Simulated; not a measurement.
Geometry relaxation, with input and output: MgZn$_{5}$O$_{6}$

- system: MgZn$_{5}$O$_{6}$ (P-4m2, 12 atoms in the cell)
- method: DFT PBE, scalar-relativistic, plane waves, PAW, no spin polarisation

The structure was made by a generator, so it may or may not be a known phase.

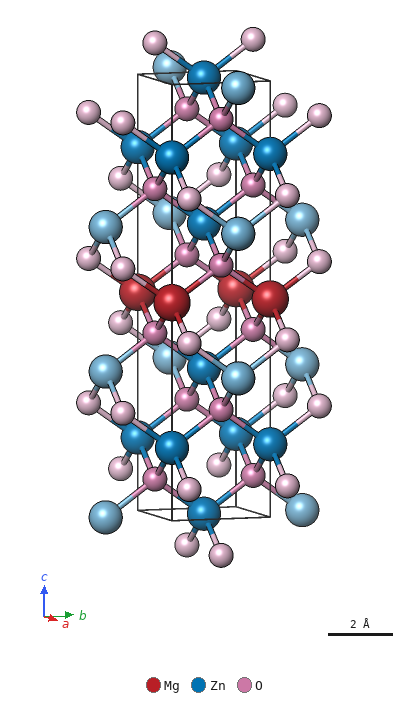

**Figure 1.** The input geometry (ball-and-stick view of the cell of the calculation, seen slightly off an axis; neighbours outside the cell are drawn fainter). An atom can appear more than once, as a periodic image. Near neighbours in the periodic cell (some may lie outside the picture): Mg has 4 O at 1.99 Å; Zn has 4 O at 2.00 Å; O has 4 Zn at 2.00 Å; O has 2 Mg at 1.99 Å and 2 Zn at 2.00 Å.

### The input
```yaml
crystal:
  lattice:
    - [3.2708702, 0.0, 0.0]
    - [0.0, 3.2708702, 0.0]
    - [0.0, 0.0, 13.7851637]
  atoms:
    - { symbol: Mg, position: [0.0, 0.0, 0.5] }
    - { symbol: Zn, position: [0.0, 0.0, 0.832897] }
    - { symbol: Zn, position: [0.5, 0.5, 0.0] }
    - { symbol: Zn, position: [0.0, 0.0, 0.167103] }
    - { symbol: Zn, position: [0.5, 0.5, 0.334306] }
    - { symbol: Zn, position: [0.5, 0.5, 0.665694] }
    - { symbol: O, position: [0.5, 0.0, 0.083554] }
    - { symbol: O, position: [0.0, 0.5, 0.250619] }
    - { symbol: O, position: [0.5, 0.0, 0.418392] }
    - { symbol: O, position: [0.0, 0.5, 0.581608] }
    - { symbol: O, position: [0.5, 0.0, 0.749381] }
    - { symbol: O, position: [0.0, 0.5, 0.916446] }
basis:
  ecutwfc: 420
kpoints:
  mp_grid: { grid: [8, 8, 2] }
hamiltonian:
  xc: pbe
scf:
  occupations: { method: fixed }
output:
  forces: true
  stress: true
  eigenvalues: true
  write_density: true
  write_potential: true
  elf: true
  volumetric_format: npy
relax:
  adjacent_minimum: "off"
  f_tol: 0.001
  max_steps: 60
  cell: { stress_tol: 0.01 }
```

Launch command:
```bash
dft run input.yaml --threads 4 --pin off --max-ram 8192MiB --backend cpu --events-out ev --progress --plain --runs-dir out
```

### Log
```
Engine: dft, x86_64-unknown-linux-gnu
Pseudopotentials: kind: paw
Pseudopotential: Mg, paw, valence charge 10, recommended cutoff 420 eV (normal), Mg.paw
Pseudopotential: Zn, paw, valence charge 12, recommended cutoff 420 eV (normal), Zn.paw
Pseudopotential: O, paw, valence charge 6, recommended cutoff 420 eV (normal), O.paw
Functional definition: PBE
  parameter kappa = 0.804
  parameter beta = 0.06672455060314922
  exchange = pbe_x(kappa = kappa, mu = beta*pi^2/3)
  correlation = pbe_c(beta = beta)
Crystal: 12 atoms, lattice volume = 147.482 Å³
Basis set: ecut = 420 eV, 2935 PW (Γ), exchange–correlation on 48×48×192 points (8 copies of the dense FFT grid, shifted against one another)
Bands: 65, of which v1, the nominal top of the filled ones, is band 53 counted from 1 (52 counted from 0)
Symmetry: 8 space group operations
Space group: P-4m2 (ITA 115), of the structure as read, at distance tolerance 5.3e-5 Å
k-points: 30 of 128
Non-local potential: Mg, projectors of the file, l = 0: 3, l = 1: 2, l = 2: 1
Non-local potential: Zn, projectors of the file, l = 0: 2, l = 1: 2, l = 2: 3, l = 3: 1
Non-local potential: O, projectors of the file, l = 0: 2, l = 1: 2, l = 2: 1
PAW form: soft (Blöchl's): semilocal exchange-correlation on the pseudo side does not see the compensation charge
PAW one-centre angular grid: Mg, 110 points (default); XC on 64 Gauss nodes
PAW one-centre angular grid: Zn, 590 points (default); XC on 64 Gauss nodes
PAW one-centre angular grid: O, 110 points (default); XC on 64 Gauss nodes
Initial density: superposition of atomic densities (neutral atoms: chi_scale 0, normalization atom), corrected by the library's trained network
Initial wavefunctions: pseudopotential atomic-orbital guess
Functional: x = pbe(κ = 0.804, μ = 0.2195149727645171), c = pbe(β = 0.06672455060314922)
SCF iter   1: F=—  HF=-21928.149725 eV  |F-HF|=—  |Δ(HF+E_count)|=         —  Δρ=1.02e-3  dr2=1.72e-3  ethr=1.77e-3  ⟨swp⟩=4.8  Hψ=7064  notcnv=0  defer=285
preconditioner: auto → Resta (q_TF=auto, 2.582 Å⁻¹)  ε∞=6.7  [insulator: Δε(μ)=0.961 eV  Ē_g=12.673 eV  n_scr=38 (ndim 8)  ℏωp=30.3 eV  f_vac=0.021  ε∞_Penn≈6.7]
SCF iter   2: F=—  HF=-21928.149514 eV  |F-HF|=—  |Δ(HF+E_count)|=   2.11e-4  Δρ=5.01e-4  dr2=2.70e-4  ethr=1.63e-6  ⟨swp⟩=2.1  Hψ=3879  notcnv=0  defer=300
SCF iter   3: F=—  HF=-21928.149657 eV  |F-HF|=—  |Δ(HF+E_count)|=   1.43e-4  Δρ=2.24e-4  dr2=1.14e-4  ethr=2.54e-7  ⟨swp⟩=2.3  Hψ=3182  notcnv=0  defer=268
SCF iter   4: F=—  HF=-21928.149689 eV  |F-HF|=—  |Δ(HF+E_count)|=   3.18e-5  Δρ=7.69e-5  dr2=8.73e-6  ethr=1.07e-7  ⟨swp⟩=2.1  Hψ=2963  notcnv=0  defer=220
SCF iter   5: F=—  HF=-21928.149507 eV  |F-HF|=—  |Δ(HF+E_count)|=   1.82e-4  Δρ=3.62e-5  dr2=1.39e-6  ethr=8.24e-9  ⟨swp⟩=2.1  Hψ=3204  notcnv=0  defer=185
SCF iter   6: F=—  HF=-21928.149508 eV  |F-HF|=—  |Δ(HF+E_count)|=   9.14e-7  Δρ=1.78e-5  dr2=3.57e-7  ethr=1.31e-9  ⟨swp⟩=2.0  Hψ=3059  notcnv=0  defer=185
SCF iter   7: F=-21928.149508 eV  HF=-21928.149508 eV  |F-HF|=1.54e-8  |Δ(HF+E_count)|=   4.54e-8  Δρ=7.57e-6  dr2=6.80e-8  ethr=9.43e-11  ⟨swp⟩=17.0  Hψ=16986  notcnv=0
SCF 1 converged in 7 iterations: F = -21928.149508 eV  dr2 = 6.80e-8
  greatest PAW one-centre occupation: 1.000 electrons in one spin orbital (limit 2), on the Mg atom at site 0 (counted from 0), in its partial waves of l = 0
relax step   1: F+E_penalty+E_count = -21928.14950788 eV  Δ(F+E_penalty+E_count) = +0.000e0 eV  max|allowed force component| = 3.609e-4 eV/Å  Δτ_max = 0.0000 Å  P = +0.006 GPa  Ω = 147.482 Å³  (7 SCF iters, dr2 threshold 1.00e-7 eV, accepted)
Initial density: handed on by an earlier stage of this run
Initial wavefunctions: pseudopotential atomic-orbital guess (no wavefunctions were taken with the density)
iter 1 solved again at ethr=1.35e-8 eV; its pass at ethr=3.10e-3 eV (dr2=1.43e-5 eV) is discarded
SCF iter   1: F=—  HF=-21928.149685 eV  |F-HF|=—  |Δ(HF+E_count)|=         —  Δρ=7.75e-6  dr2=6.85e-8  ethr=1.35e-8  ⟨swp⟩=3.2  Hψ=12671  notcnv=0  defer=293
preconditioner: auto → Resta (q_TF=auto, 2.582 Å⁻¹)  ε∞=6.7  [insulator: Δε(μ)=0.961 eV  Ē_g=12.673 eV  n_scr=38 (ndim 8)  ℏωp=30.3 eV  f_vac=0.022  ε∞_Penn≈6.7]
SCF iter   2: F=—  HF=-21928.149508 eV  |F-HF|=—  |Δ(HF+E_count)|=   1.78e-4  Δρ=3.80e-6  dr2=2.65e-8  ethr=6.46e-11  ⟨swp⟩=2.2  Hψ=3365  notcnv=0  defer=229
SCF iter   3: F=—  HF=-21928.149508 eV  |F-HF|=—  |Δ(HF+E_count)|=   1.51e-8  Δρ=2.53e-6  dr2=1.10e-8  ethr=2.50e-11  ⟨swp⟩=2.0  Hψ=2902  notcnv=0  defer=229
SCF iter   4: F=—  HF=-21928.149508 eV  |F-HF|=—  |Δ(HF+E_count)|=   8.37e-9  Δρ=1.04e-6  dr2=1.62e-9  ethr=1.04e-11  ⟨swp⟩=2.1  Hψ=3107  notcnv=0  defer=229
SCF iter   5: F=—  HF=-21928.149508 eV  |F-HF|=—  |Δ(HF+E_count)|=  4.18e-10  Δρ=4.87e-7  dr2=3.75e-10  ethr=1.53e-12  ⟨swp⟩=2.1  Hψ=3229  notcnv=0  defer=229
SCF iter   6: F=—  HF=-21928.149508 eV  |F-HF|=—  |Δ(HF+E_count)|=  6.18e-11  Δρ=2.00e-7  dr2=5.14e-11  ethr=1.00e-12  ⟨swp⟩=2.7  Hψ=3140  notcnv=0  defer=229
SCF iter   7: F=—  HF=-21928.149508 eV  |F-HF|=—  |Δ(HF+E_count)|=    0.00e0  Δρ=9.17e-8  dr2=7.87e-12  ethr=1.00e-12  ⟨swp⟩=1.0  Hψ=1767  notcnv=0  defer=229
SCF iter   8: F=-21928.149508 eV  HF=-21928.149508 eV  |F-HF|=7.28e-12  |Δ(HF+E_count)|=  7.28e-12  Δρ=2.69e-8  dr2=1.15e-12  ethr=1.00e-12  ⟨swp⟩=13.8  Hψ=12225  notcnv=0
SCF 2 converged in 8 iterations: F = -21928.149508 eV  dr2 = 1.15e-12
relax step   2: F+E_penalty+E_count = -21928.14950791 eV  Δ(F+E_penalty+E_count) = -2.469e-8 eV  max|allowed force component| = 3.087e-4 eV/Å  Δτ_max = 0.0000 Å  P = +0.005 GPa  Ω = 147.482 Å³  stress off target by 9.33e-3 GPa  SCF on the basis re-selected at this cell (its energy is not comparable with the rows above)  (8 SCF iters)
```

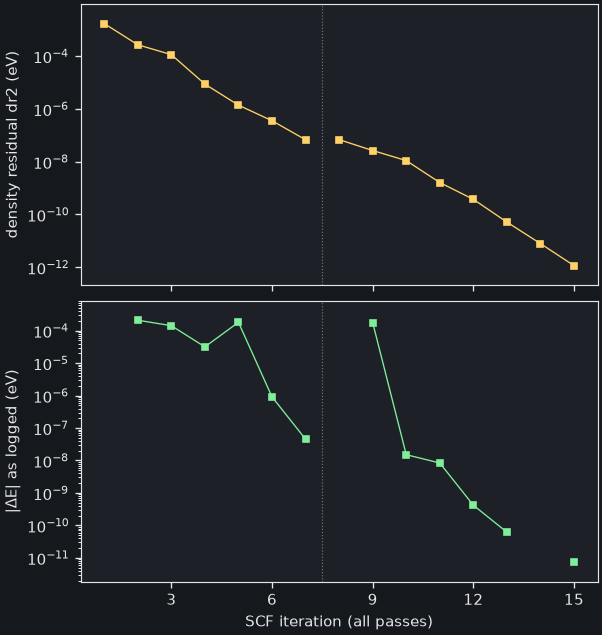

**Figure 2.** Convergence of the self-consistent field: density residual dr2 and size of the energy change against the SCF iteration. The dotted lines part the SCF passes of the relaxation: geometry steps, rejected trials and re-solves on a re-selected basis. The passes take 7 and 8 iterations.

```
basis re-selected at this cell: Δ(F+E_penalty+E_count) = -2.469e-8 eV, ΔP = -0.000 GPa vs the last step (what re-selecting the basis moved, of the pressure what is left beyond the Pulay correction that the steps carried, after the strain that the cell walked since its last selection, with what the two solves' SCF thresholds leave and, on support functions, any second-order correction that the steps lacked; it is no measure of the basis error at this ecutwfc). This SCF's stress stands 9.33e-3 GPa from its target on what of the cell is left free (relax.cell.stress_tol is 1.00e-2 GPa) and its largest allowed force component is 3.09e-4 eV/Å (relax.f_tol is 1.00e-3 eV/Å): within both
SCF converged after 8 iterations
Free energy (F): -21928.149508 eV
Harris-Foulkes:  -21928.149508 eV  (|F-HF|=7.28e-12)
Internal energy: -21928.149508 eV  (E = F + TS)
E sigma→0 (E₀):  -21928.149508 eV
Fermi energy:    6.466329 eV
--- Per-component energies (eV) ---
  E_band       = -214.232062
  E_kinetic    = 1778.518375
  E_local      = -12040.182466  (includes V_loc(G=0)·N_el)
  E_nonlocal   = 3480.045555
  E_hartree    = 4841.907572
  E_xc         = -1152.706521
  E_vxc        = -856.136438  (∫ρ·V_xc dr)
  E_paw        = -10400.535489  (= ΣΔE_a)
  E_vpaw       = -2260.304786  (= ΣTr[D̂ρ^β])
  E_aug_tail   = 0.012576  (compensation charges beyond the density's cutoff)
  E_ewald      = -8435.209109
  E_smearing   = -0.000000  (= −TS)
  E_closure    = -0.000000  (closes the sum)
  Σ components = -21928.149508   (vs F -21928.149508, Δ=0.00e0)
--- Forces (eV/Å), atoms counted from 1 ---
  atom   1  Mg    -0.00000000     0.00000000     0.00000000
  atom   2  Zn    -0.00000000    -0.00000000     0.00002036
  atom   3  Zn    -0.00000000     0.00000000     0.00000000
  atom   4  Zn    -0.00000000     0.00000000    -0.00002036
  atom   5  Zn    -0.00000000     0.00000000    -0.00030866
  atom   6  Zn    -0.00000000     0.00000000     0.00030866
  atom   7  O     -0.00000000     0.00000000    -0.00003120
  atom   8  O     -0.00000000     0.00000000    -0.00001848
  atom   9  O      0.00000000     0.00000000    -0.00015973
  atom  10  O      0.00000000     0.00000000     0.00015973
  atom  11  O     -0.00000000     0.00000000     0.00001848
  atom  12  O     -0.00000000     0.00000000     0.00003120
  max |Σ_I F_I| component: 1.29e-15 eV/Å
--- Stress (GPa, compression-positive) ---
        0.009334       0.000000       0.000000
        0.000000       0.009334       0.000000
        0.000000       0.000000      -0.002336
  P = ⅓ Tr σ = 0.0054 GPa (0.054 kbar)
--- Band table (eV; the first three rows and the last of 30) ---
  k-point 0: bands = ["-66.3764", "-33.1412", "-33.1299", "-33.1299", "-11.1787", "-10.9915", "-10.8521", "-10.5092", "-10.4976", "-10.1848", "0.5704", "0.6026", "0.7302", "0.8930", "1.0060", "1.0060", "1.1057", "1.1057", "1.1123", "1.2925", "1.2925", "1.4981", "1.4981", "1.5060", "1.7107", "1.7107", "2.0394", "2.0760", "2.1052", "2.1359", "2.1586", "2.1713", "2.2064", "2.2505", "2.2861", "3.3584", "3.6691", "4.1130", "4.2989", "4.2989", "4.7473", "4.7473", "4.8814", "5.1167", "5.1167", "5.3578", "5.7578", "5.7578", "6.1147", "6.1147", "6.4163", "6.4663", "6.4663", "7.4269", "9.2205", "9.4921", "11.3429", "11.4294", "11.7964", "15.3898", "15.8453", "16.8195", "17.5405", "18.3226", "18.3269"]
  k-point 1: bands = ["-66.3764", "-33.1412", "-33.1299", "-33.1299", "-11.1647", "-11.0434", "-10.7497", "-10.6539", "-10.4091", "-10.1931", "0.5702", "0.6071", "0.7257", "0.8909", "1.0036", "1.0036", "1.1146", "1.1146", "1.1167", "1.2778", "1.2778", "1.5047", "1.5136", "1.5136", "1.7036", "1.7036", "2.0412", "2.0745", "2.1018", "2.1367", "2.1588", "2.1711", "2.2066", "2.2504", "2.2862", "3.4139", "3.5731", "4.2174", "4.3276", "4.3276", "4.6585", "4.6585", "4.7127", "5.2444", "5.2444", "5.6405", "5.6405", "5.6499", "6.0707", "6.1874", "6.1874", "6.4446", "6.4446", "7.9911", "8.3348", "10.4283", "10.6124", "11.7249", "11.7738", "15.3109", "15.9630", "16.9467", "17.4966", "17.9107", "17.9611"]
  k-point 2: bands = ["-66.3762", "-33.1409", "-33.1326", "-33.1297", "-11.1200", "-10.9448", "-10.8073", "-10.4966", "-10.4763", "-10.1799", "0.6610", "0.6791", "0.7777", "0.9111", "0.9684", "1.0291", "1.0915", "1.1185", "1.1516", "1.2850", "1.2882", "1.4755", "1.4780", "1.5646", "1.6660", "1.7179", "2.0854", "2.0958", "2.1359", "2.1427", "2.1575", "2.1909", "2.1943", "2.2389", "2.2680", "3.2325", "3.4912", "3.8088", "4.0621", "4.4258", "4.5361", "4.5946", "4.8419", "4.9599", "5.0680", "5.1762", "5.6585", "5.7642", "6.0065", "6.1025", "6.1042", "6.3317", "6.4296", "8.1904", "9.5139", "9.8078", "11.6420", "11.7907", "12.2000", "15.3616", "15.7392", "16.5805", "17.3805", "17.6266", "17.8723"]
  k-point 29: bands = ["-66.3747", "-33.1484", "-33.1484", "-33.1355", "-10.3882", "-10.3882", "-10.3856", "-10.3856", "-10.0657", "-10.0657", "0.6519", "0.6692", "0.8308", "0.8859", "1.0837", "1.4825", "1.6757", "1.7116", "1.7116", "1.7554", "1.7554", "1.7603", "1.7733", "1.7777", "2.0231", "2.0234", "2.0234", "2.0336", "2.1830", "2.2603", "2.2641", "2.2641", "2.2652", "2.5029", "2.5029", "2.8564", "2.9577", "3.0049", "3.2547", "3.2813", "3.7537", "3.8047", "3.8047", "4.1519", "4.2321", "4.2321", "4.3775", "4.3775", "4.4708", "4.4813", "4.5061", "4.5106", "4.5279", "12.0535", "12.0535", "12.2585", "12.2585", "13.6595", "13.6595", "15.0765", "15.1719", "15.2054", "15.2059", "15.2066", "17.0004"]
--- Relaxed structure (1 steps of the walk, 1 accepted, 1 SCFs on fresh bases) ---
  F+E_penalty+E_count = -21928.14950791 eV   max|allowed force component| = 3.087e-4 eV/Å   (the final SCF, on the basis selected at the relaxed cell)
  cell:  # Å, volume = 147.4818 Å³
    - [3.2708702, 0.0, 0.0]
    - [0.0, 3.2708702, 0.0]
    - [0.0, 0.0, 13.7851637]
  atoms:
    - { symbol: Mg, position: [0.0, 0.0, 0.5000000000000001] }
    - { symbol: Zn, position: [0.0, 0.0, 0.8328970000000002] }
    - { symbol: Zn, position: [0.5, 0.5, 0.0] }
    - { symbol: Zn, position: [0.0, 0.0, 0.16710300000000006] }
    - { symbol: Zn, position: [0.5, 0.5, 0.33430600000000005] }
    - { symbol: Zn, position: [0.5, 0.5, 0.6656940000000001] }
    - { symbol: O, position: [0.5, 0.0, 0.08355400000000002] }
    - { symbol: O, position: [0.0, 0.5, 0.25061900000000004] }
    - { symbol: O, position: [0.5, 0.0, 0.41839200000000004] }
    - { symbol: O, position: [0.0, 0.5, 0.581608] }
    - { symbol: O, position: [0.5, 0.0, 0.7493810000000001] }
    - { symbol: O, position: [0.0, 0.5, 0.9164460000000001] }
```

### Trajectory as extended XYZ (Å, eV, eV/Å), 2 frames, from step=1 to step=2
```
12
Lattice="3.2709 0.0000 0.0000 0.0000 3.2709 0.0000 0.0000 0.0000 13.7852" Properties=species:S:1:pos:R:3:forces:R:3 step=1 energy=-21928.14951 pressure_GPa=0.01
Mg    0.0000    0.0000    6.8926    0.0000   0.0000   0.0000
Zn    0.0000    0.0000   11.4816    0.0000   0.0000   0.0000
Zn    1.6354    1.6354    0.0000    0.0000   0.0000   0.0000
Zn    0.0000    0.0000    2.3035    0.0000   0.0000   0.0000
Zn    1.6354    1.6354    4.6085    0.0000   0.0000  -0.0004
Zn    1.6354    1.6354    9.1767    0.0000   0.0000   0.0004
O     1.6354    0.0000    1.1518    0.0000   0.0000   0.0000
O     0.0000    1.6354    3.4548    0.0000   0.0000   0.0000
O     1.6354    0.0000    5.7676    0.0000   0.0000  -0.0002
O     0.0000    1.6354    8.0176    0.0000   0.0000   0.0002
O     1.6354    0.0000   10.3303    0.0000   0.0000   0.0000
O     0.0000    1.6354   12.6334    0.0000   0.0000   0.0000
12
Lattice="3.2709 0.0000 0.0000 0.0000 3.2709 0.0000 0.0000 0.0000 13.7852" Properties=species:S:1:pos:R:3:forces:R:3 step=2 energy=-21928.14951 pressure_GPa=0.01
Mg    0.0000    0.0000    6.8926    0.0000   0.0000   0.0000
Zn    0.0000    0.0000   11.4816    0.0000   0.0000   0.0000
Zn    1.6354    1.6354    0.0000    0.0000   0.0000   0.0000
Zn    0.0000    0.0000    2.3035    0.0000   0.0000   0.0000
Zn    1.6354    1.6354    4.6085    0.0000   0.0000  -0.0003
Zn    1.6354    1.6354    9.1767    0.0000   0.0000   0.0003
O     1.6354    0.0000    1.1518    0.0000   0.0000   0.0000
O     0.0000    1.6354    3.4548    0.0000   0.0000   0.0000
O     1.6354    0.0000    5.7676    0.0000   0.0000  -0.0002
O     0.0000    1.6354    8.0176    0.0000   0.0000   0.0002
O     1.6354    0.0000   10.3303    0.0000   0.0000   0.0000
O     0.0000    1.6354   12.6334    0.0000   0.0000   0.0000
```

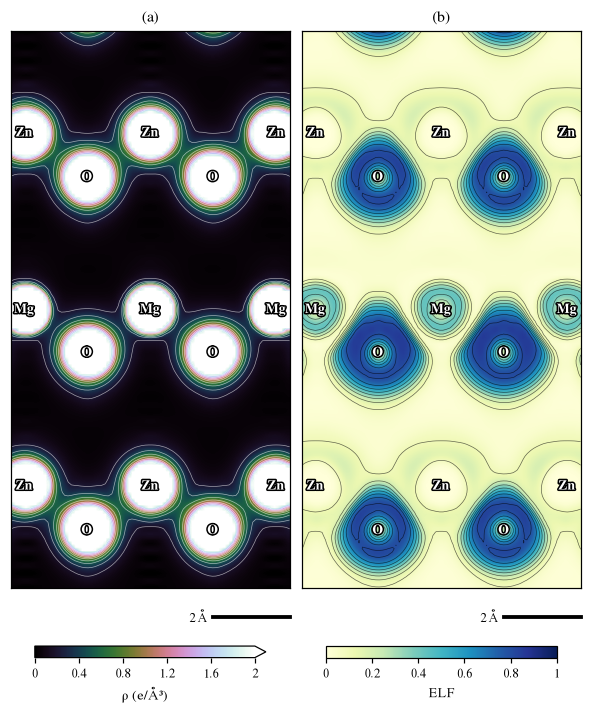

**Figure 3.** (a) valence charge density (pseudo); (b) electron localisation function on the (010) plane of the conventional cell. Mg–O (1.99 Å): ρ is about 0.44 e/Å³ halfway; the ELF is about 0.35 at the midpoint. Zn–O (2.00 Å): ρ at the midpoint is about 0.57 e/Å³; the ELF is about 0.25 at the midpoint. The density dies away to nearly zero in the voids. In a PAW calculation such maps are meaningful between the atoms, not at the nuclei.

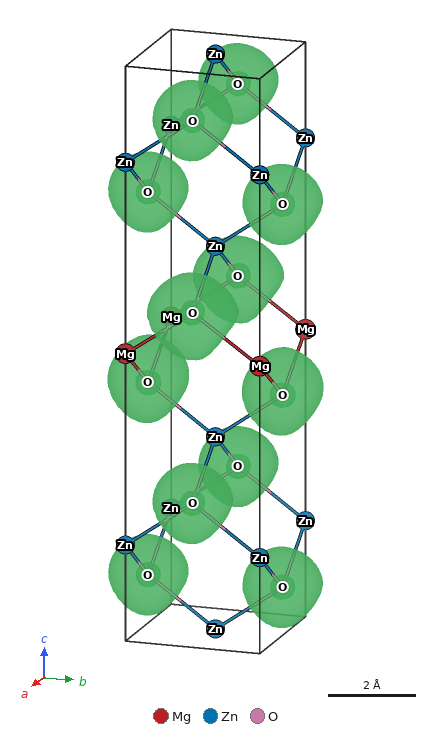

**Figure 4.** Isosurface of the ELF at 0.6 (green), seen slightly off an axis. Only the valence region is drawn (cores and ρ < 0.01 e/Å³ removed). Sticks mark near contacts. The outline is the cell set on symmetry axes. Values along some short contacts: Mg–O (1.99 Å): the ELF is about 0.35 at the midpoint. Zn–O (2.00 Å): the ELF is about 0.25 at the midpoint.

### Summary

```json
{"quantity": "outcome", "value": "converged"}
{"quantity": "space group (tolerance 0.01 Å)", "value": "P-4m2 (115)"}
{"quantity": "electrons treated", "value": "106"}
{"quantity": "free energy", "value": "−21928.1495 eV"}
{"quantity": "Fermi energy", "value": "6.466 eV"}
{"quantity": "gap on the k-point mesh", "value": "0.96 eV"}
{"quantity": "pressure", "value": "0.01 GPa"}
{"quantity": "final volume", "value": "147.48 Å³"}
{"quantity": "largest force (length of the vector) at the end", "value": "under 0.001 eV/Å"}
{"quantity": "final cell", "value": "a = 3.271 Å, b = 3.271 Å, c = 13.785 Å, α = 90.00°, β = 90.00°, γ = 90.00°"}
{"quantity": "hardware", "value": "4 threads of Intel Xeon (Granite Rapids), 192 GiB of memory available, shared host"}
{"quantity": "wall time", "value": "13 s (CPU time 50 s)"}
{"quantity": "peak memory", "value": "0.68 GiB"}
```
